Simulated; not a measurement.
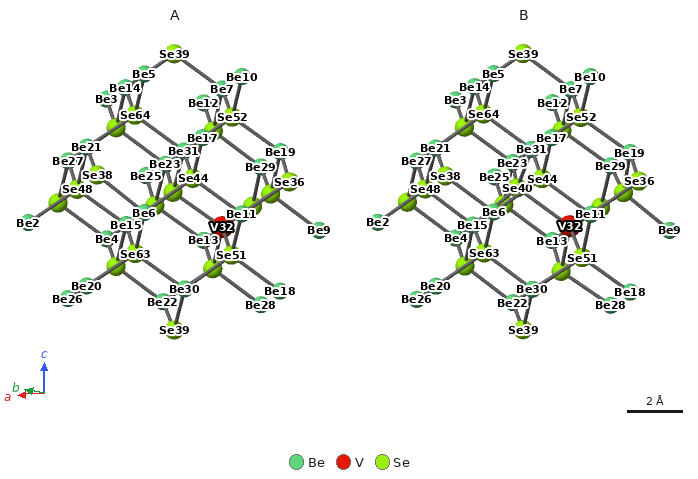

Two geometries of a defect cell of composition Be₃₁VSe₃₂, drawn at one scale. One is the start of a relaxation, the other its converged end. Style: ball-and-stick. Shown: the atoms within 5.8 Å of the atom that moves most (axes of the cell of the calculation (origin shifted)), from a free direction.

All numbers below come from an electronic-structure code, DFT, PBEsol, PAW, plane waves. (plane-wave cutoff 420 eV; k-point mesh 1 × 1 × 1; mesh shifted by (0.25, 0.25, 0.25); collinear spin; atoms relaxed in a fixed cell; force threshold 0.03 eV/Å; at most 80 steps)

Which geometry has the lower energy?

Structure B is the relaxed one. The atoms of the start lie slightly off their symmetric places, so part of the fall in energy undoes that. The energy falls by 1.036 eV per cell of the calculation in 4 geometry steps. Largest force component: 1.7 eV/Å at the start, 0.016 eV/Å at the end. A Se atom moves most: 0.24 Å along [3 2 3]. By element the largest moves are Se 0.24 Å, Be 0.12 Å, V 0.07 Å. The cell doesn't change. Near-neighbour distances that change, for instance: Se–V 2.221 → 2.397 Å, Se–V 2.255 → 2.400 Å, Be–Se 2.300 → 2.217 Å, Be–Se 2.159 → 2.218 Å. Bond angles that change, for instance: Se–Be–Se 110.2° → 103.2°, Be–Se–V 110.6° → 104.3°, Se–Be–Se 108.1° → 103.2°. The run may lie on a higher electronic state than the lowest, so the end point isn't shown to be the ground-state structure.

Timing: the PBEsol relaxation behind this (64 atoms in its input) took 13 s on one NVIDIA GB200 GPU, with 8 threads of Arm Neoverse V2. The command was `dft run in.yaml --threads 8 --pin off --max-ram 118750MiB --runs-dir r --events-out ev --progress --plain --backend cuda --devices 0, --max-vram 170GiB`. The host was shared, so the time is rough. The program was a development build.
